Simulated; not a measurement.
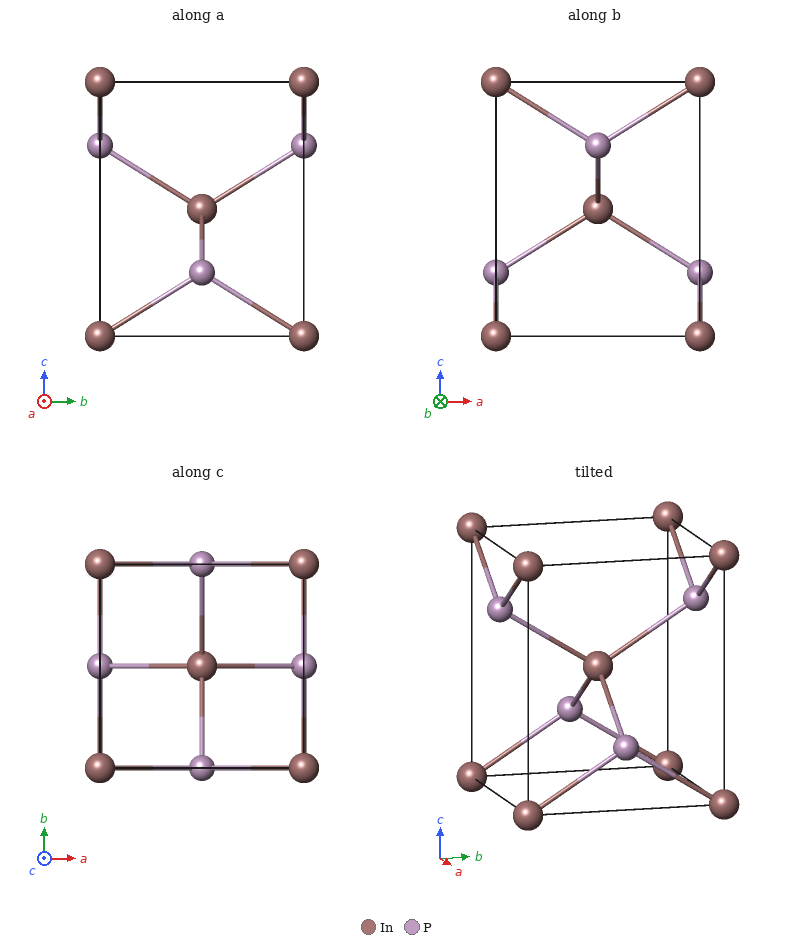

An orthographic ball-and-stick view of the structure, along the a axis, along the b axis, along the c axis and slightly off an axis. The conventional unit cell is outlined; an atom on or near a face, edge or corner is repeated at each equivalent position.

Lattice parameters: a = 4.420 Å, b = 4.420 Å, c = 5.508 Å, α = 90.00°, β = 90.00°, γ = 90.00°. Put a along x and b in the xy plane.

### Express the structure as a POSCAR file.

```
In P
1.0
     4.420    0.000    0.000
     0.000    4.420    0.000
     0.000    0.000    5.508
In P
2 2
Direct
  0.0000 0.0000 0.0000
  0.5000 0.5000 0.5000
  0.0000 0.5000 0.2500
  0.5000 0.0000 0.7500
```

The cell started as a structure type filled with these elements by a generator (whether the compound takes this form wasn't checked). The cell was then strained or its atoms displaced on purpose. An electronic-structure calculation with the program was run on it.

Timing: the PBE single point behind this (2 atoms in its input) took 1.3 s of wall time on 4 threads (processor not recorded). The program was a development build.
